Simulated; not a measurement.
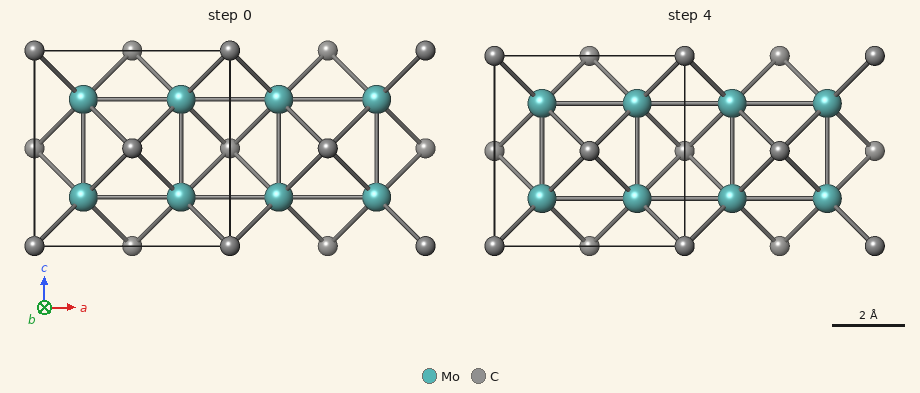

The structure of a crystal of Mo2C (a generated structure, set up in Fm-3m) (coarse preliminary run) before (left) and after (right) a relaxation, at one scale.

The picture is a ball-and-stick view of the conventional cell (4 times the calculation's cell), repeated 2 × 1 × 1 with one cell outlined, seen along the b axis. Lengths and directions refer to the drawn axes.

Method: DFT PBE, scalar-relativistic, plane waves, PAW. Settings: plane-wave cutoff 420 eV; k-point mesh 6 × 6 × 6; occupations gaussian; smearing width 0.1 eV; no spin polarisation; cell and atoms relaxed; force threshold 0.04 eV/Å; at most 70 steps.

### Summarise the run.

After 3 accepted moves (4 points after the start) the energy has fallen by 69.3 meV per atom. All forces vanish by symmetry, so only the cell relaxes. The pressure goes from −18.72 to −0.12 GPa. At 1 point the geometry stayed and the basis and grid were re-selected for the new cell (energy shift of 0.8 meV per atom at most each time). No atom moves by more than 0.005 Å relative to the cell. The volume changes by −8.0 %, with a = b = c 5.488 → 5.338 Å (−2.7 %). Near-neighbour distances that change, for instance: Mo–Mo 2.744 → 2.669 Å, C–Mo 2.376 → 2.311 Å. The space group stays Fm-3m (No. 225).

Time and hardware: the PBE cell relaxation behind this (3 atoms in its input) took 2.7 s on one thread of Intel Xeon 6975P-C (Granite Rapids), with a peak memory of 0.34 GiB. Launch command: `dft run input.yaml --threads 1 --pin off --max-ram 2560MiB --backend cpu --events-out ev --progress --plain --runs-dir out`. The host was shared, and the program was a development build.
